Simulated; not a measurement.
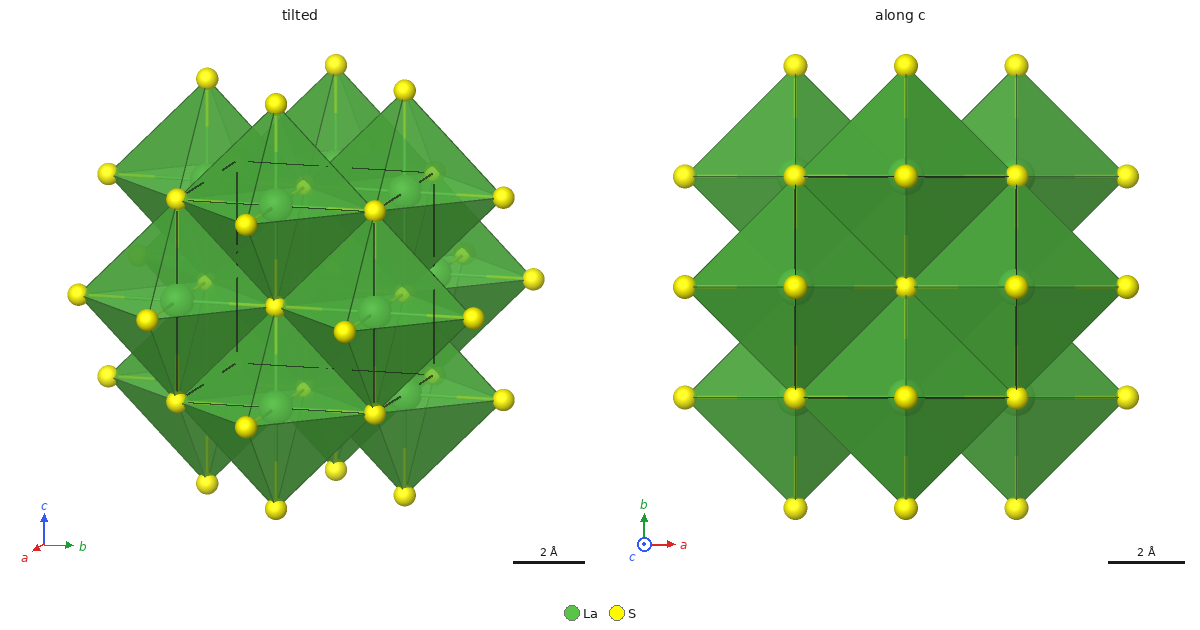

Shown here is a polyhedral view of the crystal, taken slightly off an axis and along the c axis. The wireframe shows the conventional unit cell. Some atoms of the next cells are drawn as well.

LaS, rock salt (NaCl type), space group Fm-3m (No. 225), a = 5.882 Å, b = 5.882 Å, c = 5.882 Å, α = 90.00°, β = 90.00°, γ = 90.00°. It derives from a structure type known for this compound. Earlier steps of the study may have refined or changed the cell and positions. It went into a calculation with the program.

This one geometry was computed with an electronic-structure code (DFT, plane waves, PAW) at five levels of theory: PBE with spin-orbit coupling, LDA, r2SCAN, PBE and PBEsol.

Which level gives the highest pressure at this volume, and what does that say about its equilibrium volume?

Highest: PBE with spin-orbit coupling (0.0 GPa), r2SCAN (0.3 GPa) and PBE (0.0 GPa), which points to the largest equilibrium volume. Lowest, with the smallest volume: LDA (-4.9 GPa). Levels within 0.5 GPa of each other can't be told apart.

How does the band gap change with the level of theory?

All levels give a metal.

Collect the results in a table.

| level | cutoff (eV) | k-mesh of the run's cell | gap (eV) | pressure (GPa) |
| --- | --- | --- | --- | --- |
| PBE with spin-orbit coupling | 420 | 10×10×10 | metal | 0.0 |
| LDA | 420 | 10×10×10 | metal | -4.9 |
| r2SCAN | 500 | 10×10×10 | metal | 0.3 |
| PBE | 420 | 10×10×10 | metal | 0.0 |
| PBEsol | 420 | 10×10×10 | metal | -3.2 |

Gaps are taken on the k-mesh, the band path or extra points of each run.

Wall-clock times with 2 atoms in the input: PBE single point, 1.9 s; LDA single point, 2.7 s; PBEsol single point, 2.8 s; r2SCAN single point, 7 s; PBE single point with spin-orbit coupling, 19 s. They ran on 2 threads of Arm Neoverse N1. Launch command: `dft run input.yaml --threads 2 --pin off --max-ram 3072MiB --backend cpu --events-out ev --progress --plain --runs-dir out`. The times give a sense of scale, and aren't a controlled comparison. The hosts were shared, and the program was a development build.
